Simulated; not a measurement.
**Single-point calculation, with input and output: Ti36O72 (part 2 of 2)**

Continued. System: Ti36O72 (I4₁/amd, 108 atoms in the cell). Method: DFT, HSE06, PAW, plane waves; cutoff 420 eV, 1×1×1 k-mesh, Fermi–Dirac smearing of 0.01 eV. The structure was built on a prototype by a generator.

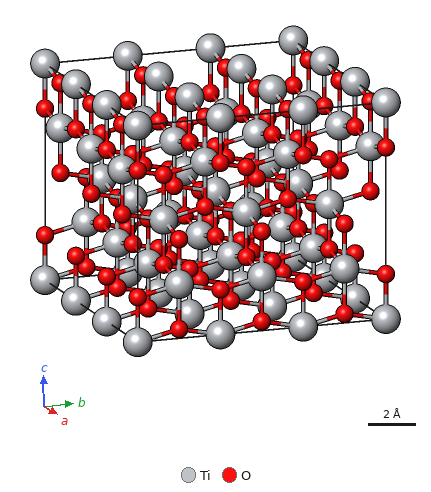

Figure 1. The structure (ball-and-stick view of the cell of the calculation, seen slightly off an axis).

```
hybrid outer 2: dexx = +9.141e-5 eV, tail = 3.83e-7 eV, Δε = 3.70e-3 eV (about 6.29e-5 eV left of the loop's levels), ΔF = 3.87e-3 eV/Å (tail 4.75e-4)
NSCF: frozen V_eff on 1 k-points
hybrid SCF converged: 2 outer / 15 inner (+5 warm-up), last move |dexx| = 9.14e-5 eV, tail = 3.83e-7 eV
Stability not checked: this state was not tested for a lower state beside it, because the functional holds exact exchange (a hybrid, or Hartree-Fock), whose exchange loop this test does not read (fock_operator; see scf.lower_state_search)
Free energy (F): -130968.494585 eV
Harris-Foulkes:  -130968.494585 eV  (|F-HF|=6.69e-10)
Internal energy: -130968.494585 eV  (E = F + TS)
E sigma→0 (E₀):  -130968.494585 eV
Fermi energy:    8.163390 eV
--- Per-component energies (eV) ---
  E_band       = -10225.068711
  E_kinetic    = 22527.729766
  E_local      = -63776.436352  (includes V_loc(G=0)·N_el)
  E_nonlocal   = 3340.359998
  E_hartree    = 24646.321781
  E_xc         = -7143.062734
  E_vxc        = -8967.302267  (∫ρ·V_xc dr)
  E_exx        = -2829.508029  (= α·E_x^exact, valence–valence)
  E_paw        = -47856.448474  (= ΣΔE_a)
  E_vpaw       = -6983.220961  (= ΣTr[D̂ρ^β])
  E_aug_tail   = 0.178610  (compensation charges beyond the density's cutoff)
  E_ewald      = -59869.519774
  E_core_change = -8.109280  (= ΣΔE_core)
  E_smearing   = -0.000000  (= −TS)
  E_closure    = -0.000097  (closes the sum)
  Σ components = -130968.494585   (vs F -130968.494585, Δ=1.46e-11)
--- Forces (eV/Å), atoms counted from 1 ---
  atom   1  Ti     0.00000936    -0.00000936     0.00000000
  atom   2  Ti     0.00000936    -0.00000936     0.00000000
  atom   3  Ti     0.00000936    -0.00000936     0.00000000
  atom   4  Ti     0.00000936    -0.00000936     0.00000000
  atom   5  Ti     0.00000936    -0.00000936     0.00000000
  atom   6  Ti     0.00000936    -0.00000936     0.00000000
  atom   7  Ti     0.00000936    -0.00000936     0.00000000
  atom   8  Ti     0.00000936    -0.00000936     0.00000000
  atom   9  Ti     0.00000936    -0.00000936     0.00000000
  atom  10  Ti    -0.00000936     0.00000936    -0.00000000
  atom  11  Ti    -0.00000936     0.00000936    -0.00000000
  atom  12  Ti    -0.00000936     0.00000936    -0.00000000
  atom  13  Ti    -0.00000936     0.00000936    -0.00000000
  atom  14  Ti    -0.00000936     0.00000936    -0.00000000
  atom  15  Ti    -0.00000936     0.00000936    -0.00000000
  atom  16  Ti    -0.00000936     0.00000936    -0.00000000
  atom  17  Ti    -0.00000936     0.00000936    -0.00000000
  atom  18  Ti    -0.00000936     0.00000936    -0.00000000
  atom  19  Ti    -0.00000936     0.00000936    -0.00000000
  atom  20  Ti    -0.00000936     0.00000936    -0.00000000
  atom  21  Ti    -0.00000936     0.00000936    -0.00000000
  atom  22  Ti    -0.00000936     0.00000936    -0.00000000
  atom  23  Ti    -0.00000936     0.00000936    -0.00000000
  atom  24  Ti    -0.00000936     0.00000936    -0.00000000
  atom  25  Ti    -0.00000936     0.00000936    -0.00000000
  atom  26  Ti    -0.00000936     0.00000936    -0.00000000
  atom  27  Ti    -0.00000936     0.00000936    -0.00000000
  atom  28  Ti     0.00000936    -0.00000936     0.00000000
  atom  29  Ti     0.00000936    -0.00000936     0.00000000
  atom  30  Ti     0.00000936    -0.00000936     0.00000000
  atom  31  Ti     0.00000936    -0.00000936     0.00000000
  atom  32  Ti     0.00000936    -0.00000936     0.00000000
  atom  33  Ti     0.00000936    -0.00000936     0.00000000
  atom  34  Ti     0.00000936    -0.00000936     0.00000000
  atom  35  Ti     0.00000936    -0.00000936     0.00000000
  atom  36  Ti     0.00000936    -0.00000936     0.00000000
  atom  37  O     -0.00000363     0.00001664    -0.06179396
  atom  38  O     -0.00000363     0.00001664    -0.06179396
  atom  39  O     -0.00000363     0.00001664    -0.06179396
  atom  40  O     -0.00000363     0.00001664    -0.06179396
  atom  41  O     -0.00000363     0.00001664    -0.06179396
  atom  42  O     -0.00000363     0.00001664    -0.06179396
  atom  43  O     -0.00000363     0.00001664    -0.06179396
  atom  44  O     -0.00000363     0.00001664    -0.06179396
  atom  45  O     -0.00000363     0.00001664    -0.06179396
  atom  46  O      0.00001664    -0.00000363    -0.06179396
  atom  47  O      0.00001664    -0.00000363    -0.06179396
  atom  48  O      0.00001664    -0.00000363    -0.06179396
  atom  49  O      0.00001664    -0.00000363    -0.06179396
  atom  50  O      0.00001664    -0.00000363    -0.06179396
  atom  51  O      0.00001664    -0.00000363    -0.06179396
  atom  52  O      0.00001664    -0.00000363    -0.06179396
  atom  53  O      0.00001664    -0.00000363    -0.06179396
  atom  54  O      0.00001664    -0.00000363    -0.06179396
  atom  55  O      0.00000363    -0.00001664     0.06179396
  atom  56  O      0.00000363    -0.00001664     0.06179396
  atom  57  O      0.00000363    -0.00001664     0.06179396
  atom  58  O      0.00000363    -0.00001664     0.06179396
  atom  59  O      0.00000363    -0.00001664     0.06179396
  atom  60  O      0.00000363    -0.00001664     0.06179396
  atom  61  O      0.00000363    -0.00001664     0.06179396
  atom  62  O      0.00000363    -0.00001664     0.06179396
  atom  63  O      0.00000363    -0.00001664     0.06179396
  atom  64  O     -0.00001664     0.00000363     0.06179396
  atom  65  O     -0.00001664     0.00000363     0.06179396
  atom  66  O     -0.00001664     0.00000363     0.06179396
  atom  67  O     -0.00001664     0.00000363     0.06179396
  atom  68  O     -0.00001664     0.00000363     0.06179396
  atom  69  O     -0.00001664     0.00000363     0.06179396
  atom  70  O     -0.00001664     0.00000363     0.06179396
  atom  71  O     -0.00001664     0.00000363     0.06179396
  atom  72  O     -0.00001664     0.00000363     0.06179396
  atom  73  O     -0.00001664     0.00000363     0.06179396
  atom  74  O     -0.00001664     0.00000363     0.06179396
  atom  75  O     -0.00001664     0.00000363     0.06179396
  atom  76  O     -0.00001664     0.00000363     0.06179396
  atom  77  O     -0.00001664     0.00000363     0.06179396
  atom  78  O     -0.00001664     0.00000363     0.06179396
  atom  79  O     -0.00001664     0.00000363     0.06179396
  atom  80  O     -0.00001664     0.00000363     0.06179396
  atom  81  O     -0.00001664     0.00000363     0.06179396
  atom  82  O      0.00001664    -0.00000363    -0.06179396
  atom  83  O      0.00001664    -0.00000363    -0.06179396
  atom  84  O      0.00001664    -0.00000363    -0.06179396
  atom  85  O      0.00001664    -0.00000363    -0.06179396
  atom  86  O      0.00001664    -0.00000363    -0.06179396
  atom  87  O      0.00001664    -0.00000363    -0.06179396
  atom  88  O      0.00001664    -0.00000363    -0.06179396
  atom  89  O      0.00001664    -0.00000363    -0.06179396
  atom  90  O      0.00001664    -0.00000363    -0.06179396
  atom  91  O      0.00000363    -0.00001664     0.06179396
  atom  92  O      0.00000363    -0.00001664     0.06179396
  atom  93  O      0.00000363    -0.00001664     0.06179396
  atom  94  O      0.00000363    -0.00001664     0.06179396
  atom  95  O      0.00000363    -0.00001664     0.06179396
  atom  96  O      0.00000363    -0.00001664     0.06179396
  atom  97  O      0.00000363    -0.00001664     0.06179396
  atom  98  O      0.00000363    -0.00001664     0.06179396
  atom  99  O      0.00000363    -0.00001664     0.06179396
  atom 100  O     -0.00000363     0.00001664    -0.06179396
  atom 101  O     -0.00000363     0.00001664    -0.06179396
  atom 102  O     -0.00000363     0.00001664    -0.06179396
  atom 103  O     -0.00000363     0.00001664    -0.06179396
  atom 104  O     -0.00000363     0.00001664    -0.06179396
  atom 105  O     -0.00000363     0.00001664    -0.06179396
  atom 106  O     -0.00000363     0.00001664    -0.06179396
  atom 107  O     -0.00000363     0.00001664    -0.06179396
  atom 108  O     -0.00000363     0.00001664    -0.06179396
  max |Σ_I F_I| component: 2.64e-16 eV/Å
--- Band table (eV) ---
  k-point 0: bands = ["-54.2029", "-54.1933", "-54.1933", "-54.1933", "-54.1933", "-54.1836", "-54.1836", "-54.1836", "-54.1836", "-54.1773", ... 330 levels left out ..., "4.0655", "4.0655", "4.0655", "4.0655", "4.1064", "4.1064", "4.1162", "4.1206", "4.1206", "4.1206", "4.1206", "4.1643", "4.1643", "4.5961", "4.5961", "4.5961", "4.5961", "4.6408", "4.6408", "4.6408", "4.6408", "4.7053", "4.7053", "4.7054", "4.7054", "4.7054", "4.7054", "4.7054", "4.7054",
      "4.7115", "4.7115", "4.7115", "4.7115", "4.8815", "4.8815", "4.9755", "4.9755", "4.9911", "4.9911", "4.9911", "4.9911", "5.3154", "5.3154", "5.3154", "5.3154", "5.3685", "5.3685", "5.3685", "5.3685", "5.4574", "5.4574", "5.4574", "5.4574", "5.4910", "5.4910", "5.4910", "5.4910", "5.5278", "5.5424", "5.5424", "5.5424", "5.5424", "5.5579", "5.5579", "5.6043", "5.6043", "5.6043", "5.6043", "5.6787",
      "5.6787", "5.6787", "5.6787", "5.7226", "5.7226", "5.7226", "5.7226", "5.8790", "5.8790", "6.1434", "6.1434", "6.1434", "6.1434", "6.1434", "6.1434", "6.1434", "6.1434", "6.2596", "6.2596", "6.2658", "6.2658", "6.2658", "6.2658", "10.0448", "10.4539", "10.4539", "10.8942", "11.0344", "11.0344", "11.0344", "11.0344", "11.0937", "11.0937", "11.0937", "11.0937", "11.2576", "11.2576", "11.2576", "11.2576", "11.2576",
      "11.2576", "11.2576", "11.2576", "11.2728", "11.2728", "11.2728", "11.2728", "11.3316", "11.3316", "11.3316", "11.3316", "11.4426", "11.4426", "11.4426", "11.4426", "11.4429", "11.4429", "11.4429", "11.4429", "11.4994", "11.4994", "11.4994", "11.4994", "11.5969", "11.5969", "11.5969", "11.5969", "11.6784", "11.6784", "11.6784", "11.6784", "11.6810", "11.6810", "11.6810", "11.6810", "11.7033", "11.7033", "11.7033", "11.7033", "11.7033",
      "11.7033", "11.7033", "11.7033", "11.7338", "11.7338", "11.7338", "11.7338", "11.9245", "11.9245", "11.9245", "11.9245", "11.9676", "11.9676", "12.0831", "12.0831", "12.0831", "12.0831", "12.0845", "12.0845", "12.0845", "12.0845", "12.1496", "12.1496", "12.1958", "12.1958", "12.3996", "12.3996", "12.4965", "12.4965", "12.4965", "12.4965", "12.6205", "12.6205", "12.6205", "12.6205", "12.6398", "12.6398", "12.6398", "12.6398", "12.6398",
      "12.6398", "12.6398", "12.6398", "12.6483", "12.6483", "12.6483", "12.6483", "12.8722", "12.8722", "12.8722", "12.8722"]
--- Löwdin populations: 108 sites ---
  site symbol       q [e]
     0     Ti     10.4588
     1     Ti     10.4588
     2     Ti     10.4588
     3     Ti     10.4588
     4     Ti     10.4588
     5     Ti     10.4588
     6     Ti     10.4588
     7     Ti     10.4588
     8     Ti     10.4588
     9     Ti     10.4588
    10     Ti     10.4588
    11     Ti     10.4588
    12     Ti     10.4588
    13     Ti     10.4588
    14     Ti     10.4588
    15     Ti     10.4588
    16     Ti     10.4588
    17     Ti     10.4588
    18     Ti     10.4588
    19     Ti     10.4588
    20     Ti     10.4588
    21     Ti     10.4588
    22     Ti     10.4588
    23     Ti     10.4588
    24     Ti     10.4588
    25     Ti     10.4588
    26     Ti     10.4588
    27     Ti     10.4588
    28     Ti     10.4588
    29     Ti     10.4588
    30     Ti     10.4588
    31     Ti     10.4588
    32     Ti     10.4588
    33     Ti     10.4588
    34     Ti     10.4588
    35     Ti     10.4588
    36      O      6.7219
    37      O      6.7219
    38      O      6.7219
    39      O      6.7219
    40      O      6.7219
    41      O      6.7219
    42      O      6.7219
    43      O      6.7219
    44      O      6.7219
    45      O      6.7219
    46      O      6.7219
    47      O      6.7219
    48      O      6.7219
    49      O      6.7219
    50      O      6.7219
    51      O      6.7219
    52      O      6.7219
    53      O      6.7219
    54      O      6.7219
    55      O      6.7219
    56      O      6.7219
    57      O      6.7219
    58      O      6.7219
    59      O      6.7219
    60      O      6.7219
    61      O      6.7219
    62      O      6.7219
    63      O      6.7219
    64      O      6.7219
    65      O      6.7219
    66      O      6.7219
    67      O      6.7219
    68      O      6.7219
    69      O      6.7219
    70      O      6.7219
    71      O      6.7219
    72      O      6.7219
    73      O      6.7219
    74      O      6.7219
    75      O      6.7219
    76      O      6.7219
    77      O      6.7219
    78      O      6.7219
    79      O      6.7219
    80      O      6.7219
    81      O      6.7219
    82      O      6.7219
    83      O      6.7219
    84      O      6.7219
    85      O      6.7219
    86      O      6.7219
    87      O      6.7219
    88      O      6.7219
    89      O      6.7219
    90      O      6.7219
    91      O      6.7219
    92      O      6.7219
    93      O      6.7219
    94      O      6.7219
    95      O      6.7219
    96      O      6.7219
    97      O      6.7219
    98      O      6.7219
    99      O      6.7219
   100      O      6.7219
   101      O      6.7219
   102      O      6.7219
   103      O      6.7219
   104      O      6.7219
   105      O      6.7219
   106      O      6.7219
   107      O      6.7219
  spilling = 0.004056 (of n_electrons = 864.000000)
```

### Summary

```csv
quantity,value
outcome,converged
space group (tolerance 0.01 Å),I4₁/amd (141)
electrons treated,864
free energy,−130968.4946 eV
Fermi energy,8.163 eV
largest force (length of the vector),0.062 eV/Å
wall time,24 min (CPU time 2.7 h)
peak memory,14 GiB
```

### Notes

Notes on the run: the structure was made exactly symmetric; near-symmetries of the structure were not used. The k-point mesh may be coarse for a cell of this size, so the results may not be converged.
